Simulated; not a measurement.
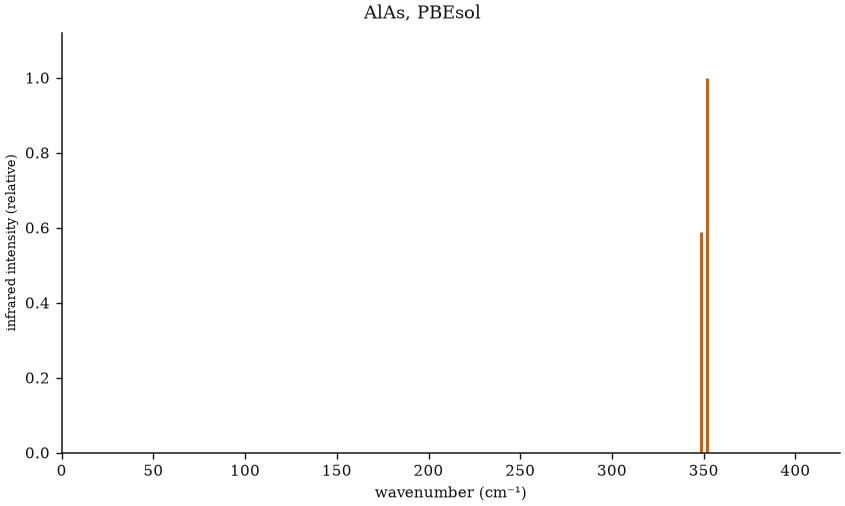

The figure shows the infrared spectrum of the zone-centre phonons for AlAs, space group P6_3mc (No. 186) (cell built by us, not taken from a database). The spectrum is scaled to its strongest line. These are zero-field (TO) frequencies; inactive modes don't show.

The given structure:
```yaml
crystal:
  lattice:
    - [4.00509, 0.00000, 0.00000]
    - [-2.00255, 3.46851, 0.00000]
    - [0.00000, 0.00000, 6.57646]
  atoms:
    - { symbol: Al, position: [0.33333, 0.66667, 0.00017] }
    - { symbol: Al, position: [0.66667, 0.33333, 0.50017] }
    - { symbol: As, position: [0.33333, 0.66667, 0.37483] }
    - { symbol: As, position: [0.66667, 0.33333, 0.87483] }
```

How it was computed, with an electronic-structure code: perturbation theory at the zone centre of a relaxed insulator, optical modes (intensities summed over a level), dielectric tensors and Born charges, a negative frequency is imaginary, spin-unpolarised plane waves. Level: PBEsol.

```csv
setting,value
periodic directions,3
potentials,PAW
wave cutoff,420 eV
k mesh,6×6×4
```

Q: Which are the strongest infrared lines?

A: The strongest infrared line is at 352.1 cm⁻¹, followed by 348.4 (59 % of it).

Note: response not fully shown to be converged on the k mesh.

The computed values:

```csv
frequency (cm⁻¹),degeneracy,infrared ((debye/Å)²/amu)
66.7,2,0
207.3,1,0
340.9,2,0
348.4,1,12
352.1,2,20.3
357.2,1,0
```

Time and hardware: the PBEsol phonon run behind this took 1.7 min of wall time on 2 threads (processor not recorded). The program was a development build.
